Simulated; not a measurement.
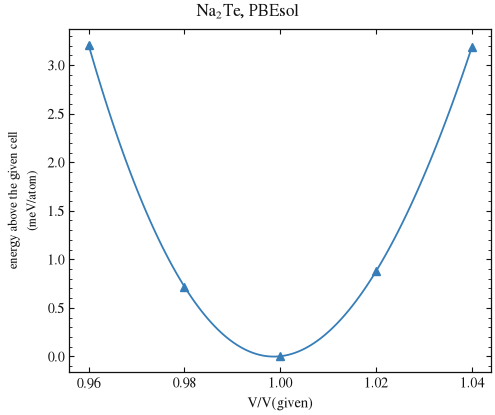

The plot gives the computed energy above the given cell against V/V(given) for Na₂Te, space group Fm-3m (No. 225) (cell built by us, not taken from a database).

Starting cell:
```yaml
crystal:
  lattice:
    - [0.00000, 3.62507, 3.62507]
    - [3.62507, 0.00000, 3.62507]
    - [3.62507, 3.62507, 0.00000]
  atoms:
    - { symbol: Na, position: [0.25000, 0.25000, 0.25000] }
    - { symbol: Na, position: [0.75000, 0.75000, 0.75000] }
    - { symbol: Te, position: [0.00000, 0.00000, 0.00000] }
```

Calculation: plane-wave density functional theory, PAW datasets, Gaussian smearing 0.05 eV: equation of state, the given cell scaled in volume with shape and atoms relaxed at each volume (as far as symmetry leaves them free); third-order Birch-Murnaghan fit. Level: PBEsol, no spin polarisation.

```json
{"setting": "PAW set", "value": "soft_2"}
{"setting": "wave cutoff", "value": "420 eV"}
{"setting": "k mesh", "value": "8×8×8"}
```

V(given) is 31.76 Å³/atom.

What equilibrium volume and bulk modulus follow from the curve?

Answer. A third-order Birch–Murnaghan fit gives V0 = 31.72 Å³/atom, B0 = 20.2 GPa and B′ = 4.3.

Time and hardware: 5 of the runs behind this (PBEsol single point; inputs of 3 atoms) took 0.53 to 1.5 s of wall time each (median 0.56 s), on 4 threads (processor not recorded). The program was a development build.
